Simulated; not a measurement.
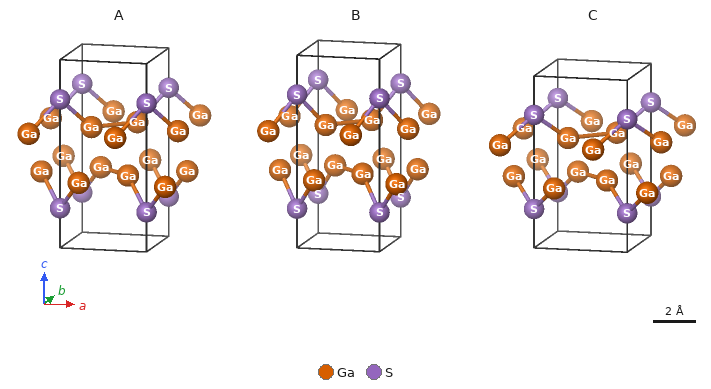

3 geometries from one relaxation of crystalline Ga2S (built on the random type), in shuffled order. The picture is a ball-and-stick view of the cell of the calculation, seen slightly off an axis.

Case: random cell with space group P-42m (No. 111).

The calculation used an electronic-structure code, DFT PBE, scalar-relativistic, plane waves, PAW. Set-up: plane-wave cutoff 420 eV; k-point mesh 8 × 8 × 6; occupations gaussian; smearing width 0.1 eV; no spin polarisation; cell and atoms relaxed; force threshold 0.01 eV/Å; at most 80 steps.

Order the frames from highest to lowest energy.

Answer. C, A, B. They are steps 0, 3, 15, at +38.5 meV per atom, +17.0 meV per atom relative to the last. The largest moves relative to the cell, 0.21 Å, are those of S atoms. By element the largest moves are S 0.21 Å, Ga 0.09 Å. The drawn cell changes as follows: a = b 4.613 → 4.087 Å (−11.4 %), c 8.393 → 9.404 Å (+12.0 %); the volume changes by −12.1 %. Near-neighbour distances that change, for instance: Ga–Ga 2.727 → 2.577 Å, Ga–S 2.302 → 2.287 Å. Bond angles that change, for instance: Ga–S–Ga 111.1° → 88.9°, Ga–Ga–S 145.6° → 134.4°. The space group stays P-42m (No. 111). The energy falls by 38.5 meV per atom in 12 accepted moves (15 points after the start). Largest force component: 0.028 eV/Å at the start, 0.0004 eV/Å at the end. Pressure: −0.17 GPa at the start and 0.00 GPa at the end. The line search rejected the trial step at point 5 of the run, counted from 0. The SCF was repeated twice at an unchanged geometry on a basis and grid sized afresh for the cell, which shifted the energy by 0.2 meV per atom at most. Cost: 13 min on 1 thread of Arm Neoverse V2, with other jobs on the host, peak memory 0.57 GiB.

Limits of the set-up: without a dispersion correction the spacing of layers or molecules that only dispersion holds together is unreliable.
